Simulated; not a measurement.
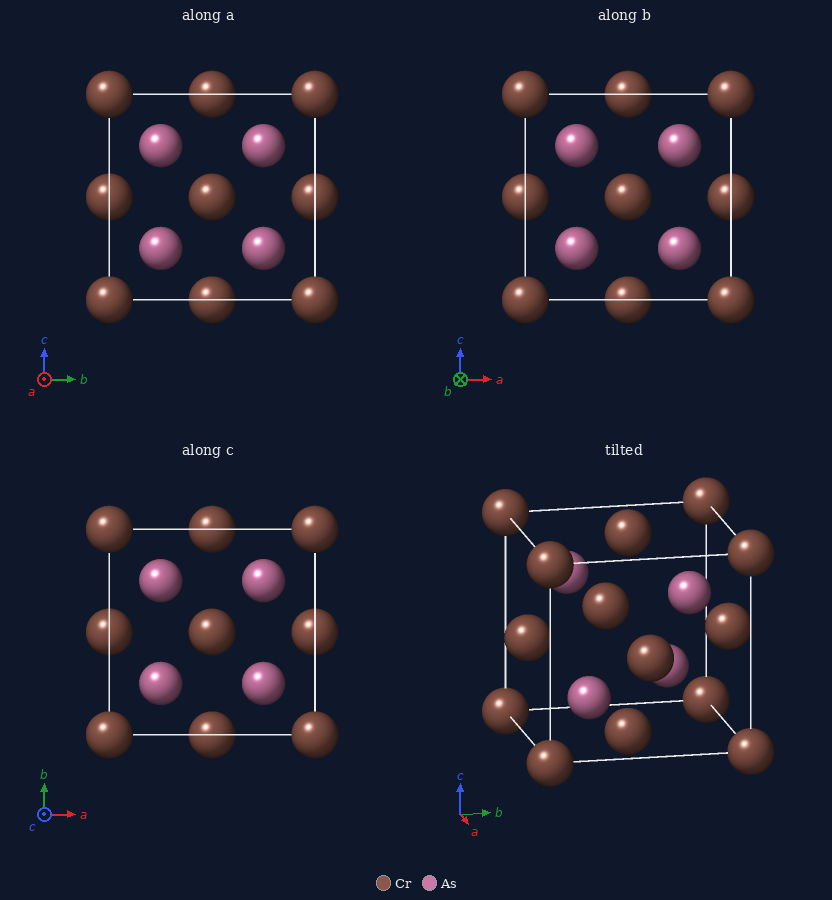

Drawn in the spheres-only manner and seen along the a axis, along the b axis, along the c axis and slightly off an axis. The parallelepiped is the conventional unit cell.

Lattice parameters: a = 5.681 Å, b = 5.681 Å, c = 5.681 Å, α = 90.00°, β = 90.00°, γ = 90.00°. Put a along x and b in the xy plane.

Put the structure into a POSCAR file.

```
Cr As
1.0
     5.681    0.000    0.000
     0.000    5.681    0.000
     0.000    0.000    5.681
Cr As
4 4
Direct
  0.0000 0.0000 0.0000
  0.0000 0.5000 0.5000
  0.5000 0.0000 0.5000
  0.5000 0.5000 0.0000
  0.2500 0.2500 0.7500
  0.2500 0.7500 0.2500
  0.7500 0.2500 0.2500
  0.7500 0.7500 0.7500
```

The initial geometry was a structure type filled with these elements by a generator (whether the compound takes this form wasn't checked). The cell was then strained or its atoms displaced on purpose. A calculation with the program used it as input.

The run behind this (2 atoms in its input) took 9.3 s of wall time on one thread (processor not recorded). Launch command: `dft run input.yaml --threads 1 --pin off --max-ram 3072MiB --backend cpu --events-out ev --progress --plain --runs-dir out`. The program was a development build.
